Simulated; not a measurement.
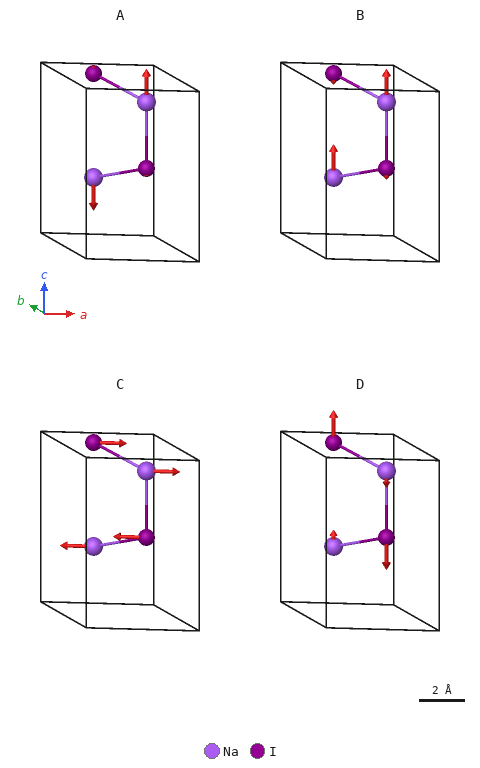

Four optical modes of solid NaI (a generated structure) at the zone centre, in no order (one member of each degenerate set). The red arrows are the displacements of the atoms (eigenvector over the root of the mass), of arbitrary overall length and sign. The picture is a ball-and-stick view of the cell of the calculation, seen slightly off an axis.

Level of theory: DFT PBE, scalar-relativistic, plane waves, PAW. (plane-wave cutoff 420 eV; k-point mesh 6 × 6 × 4; occupations fixed; no spin polarisation)

Frequencies are those without the non-analytic (LO–TO) term.

Question: Rank the modes by frequency, softest first.

Answer: C (23 cm⁻¹), D (65 cm⁻¹), B (123 cm⁻¹), A (142 cm⁻¹). C, E₂: All motion is along a; atoms of one kind move against one another, with no net shift of any sublattice; the I–Na bond lengths don't change to first order, so for these it is a bending, tilting or sliding motion; the kinetic energy is shared as I 85 %, Na 15 %. D, B₁: All motion is along c; atoms of one kind move against one another, with no net shift of any sublattice; the kinetic energy is shared as I 98 %, Na 2 %. B, A₁: The Na sublattice moves against the I sublattice, along c; it stretches short I–Na bonds (3.11 Å); the kinetic energy is shared as Na 85 %, I 15 %. A, B₁: All motion is along c; atoms of one kind move against one another, with no net shift of any sublattice; it stretches short I–Na bonds (3.11 Å); the kinetic energy is shared as Na 98 %, I 2 %.

The PBE phonon run behind this took 7.2 min on one thread of Arm Neoverse V2, with a peak memory of 1.4 GiB. Command: `dft run input.yaml --threads 1 --pin off --max-ram 2048MiB --backend cpu --events-out ev --progress --plain --runs-dir out`. The host was shared, and the program was a development build.
